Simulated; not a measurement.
**NiO: density, localisation and related maps**

The calculation's input:

```
crystal:
  lattice:
    - [2.7454472496, 0.0, 0.0]
    - [-1.3727236198, 2.3776270585, 0.0]
    - [0.0, 0.0, 2.6794204881]
  atoms:
    - { symbol: Ni, position: [0.0, 0.0, 0.0], spin: 1.0 }
    - { symbol: O, position: [0.6666666667, 0.3333333333, 0.5] }
hamiltonian:
  xc: pbe
  pseudopotentials: { kind: paw }
magnetization:
  spin_polarized: true
kpoints:
  mp_grid: { grid: [11, 11, 10] }
scf:
  occupations: { method: fermi_dirac, width: 0.05 }
output:
  forces: true
  stress: true
  eigenvalues: true
  write_density: true
  write_potential: true
  elf: true
  volumetric_format: npy
```

Command:

```sh
dft run input.yaml --threads 2 --pin off --max-ram 5632MiB --backend cpu --events-out ev --progress --plain --runs-dir out
```

Below, planes, directions and counts refer to the conventional cell (a = 2.75 Å, b = 2.75 Å, c = 2.68 Å, α = 90.00°, β = 90.00°, γ = 120.00°).

Space group P-6m2; a generated structure, not necessarily the stable one; built by placing these elements on a known structure type; computed pressure about 8 GPa in this cell; the program warned that a starting moment wasn't kept; spin-polarised, but the moments vanished.

Level of theory: Kohn-Sham DFT of a periodic cell, PBE, built-in PAW.

In a PAW calculation such maps are meaningful between the atoms, not at the nuclei.

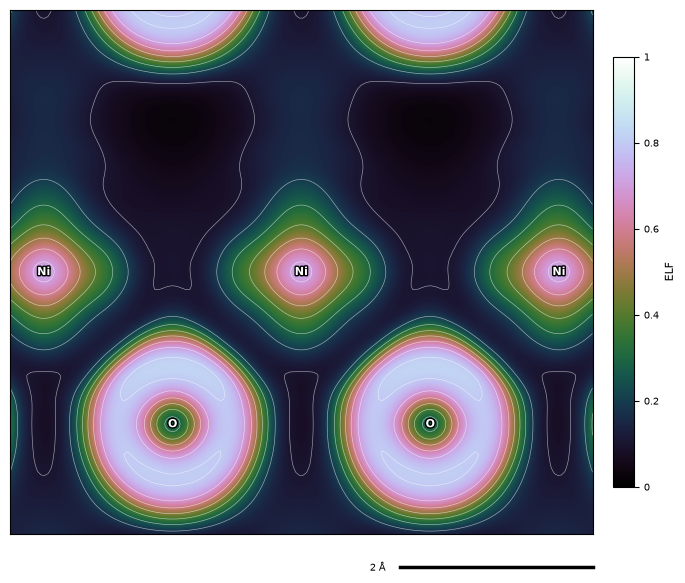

Figure 1. ELF on the (110) plane of the conventional cell.

What does the map show?

Answer.
- Atoms in the plane: Ni and O.
- Ni–O (2.08 Å): the ELF peaks at about 0.80 in the valence shell of O, 0.6 Å from its nucleus, and is about 0.15 at the midpoint; no localised pair shows between them.
- The features right at Ni lie inside the PAW spheres, where the map follows smoothed inner orbitals and isn't to be read closely.

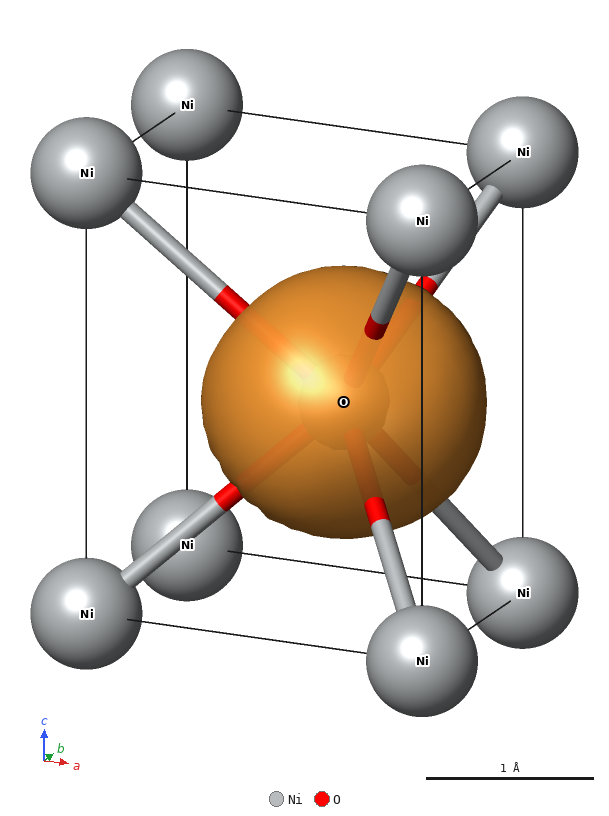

Figure 2. Isosurface of the ELF at 0.6 (orange), seen slightly off an axis. Core shells and regions of very low density are left out. Sticks mark near contacts.

What do the ELF domains correspond to?

Answer. At this value the surface marks out one region wrapped around O (its valence shell), counted in one cell of 2 atoms. Any copies at cell faces, edges or corners count once.

Does the calculation give a band gap?

Answer. It has no gap at the Fermi level in this calculation; for some compounds with open d or f shells that is a failure of the functional, or of the magnetic order tried, and not a property.
